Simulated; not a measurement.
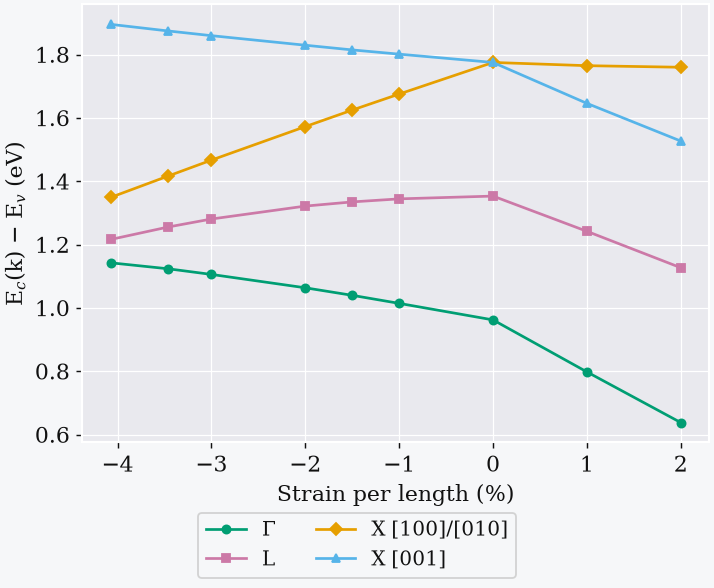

Lowest conduction level at each named k point, counted from the valence-band top at Γ.

System: zincblende GaAs, space group F-43m, 2 atoms in the primitive cell, relaxed with r2SCAN; unstrained, cubic a = 5.666 Å. The cell is strained biaxially in the xy plane; the length along z is relaxed again with r2SCAN. Points keep the names of the unstrained cell; those that the strain makes unlike carry their directions on the cubic axes x, y, z. Level of theory: r2SCAN, built-in PAW set, no spin polarisation, no spin-orbit coupling, 8×8×8 k mesh, 500 eV cutoff.

Question: How does the strain split the X points of the conduction band?

Answer: Unstrained, the X points are equivalent. At −4.07 % the lowest conduction level is 1.35 eV at X [100]/[010] and 1.90 eV at X [001] above the valence top, a splitting of 0.55 eV, or 134 meV for each 1 % of strain on average.

The values:
| strain | Γ (eV) | L (eV) | X [100]/[010] (eV) | X [001] (eV) |
| --- | --- | --- | --- | --- |
| −4.07 % | 1.14 | 1.22 | 1.35 | 1.90 |
| −3.46 % | 1.12 | 1.26 | 1.42 | 1.87 |
| −3 % | 1.11 | 1.28 | 1.47 | 1.86 |
| −2 % | 1.06 | 1.32 | 1.57 | 1.83 |
| −1.5 % | 1.04 | 1.33 | 1.62 | 1.81 |
| −1 % | 1.01 | 1.34 | 1.68 | 1.80 |
| 0 % | 0.96 | 1.35 | 1.78 | 1.78 |
| +1 % | 0.80 | 1.24 | 1.77 | 1.65 |
| +2 % | 0.64 | 1.13 | 1.76 | 1.53 |

The strain splits the threefold valence top at Γ, and levels count from its highest part. Spin-orbit coupling is left out, which matters for As. The PAW data sets were made with another functional. LDA, GGA and most meta-GGA functionals understate gaps.

Cost: 9 timed runs behind this (r2SCAN single point; inputs of 2 atoms) took 3.5 to 14 s of wall time each (median 4.3 s), on 2 to 4 threads of AMD EPYC 7R13 (Zen 3), where recorded. Launch command of the longest: `dft run input.yaml --threads 2 --pin off --max-ram 2211MiB --backend cpu --events-out ev --progress --plain --runs-dir out`. Some hosts were shared, so the times are rough. The program was a development build.
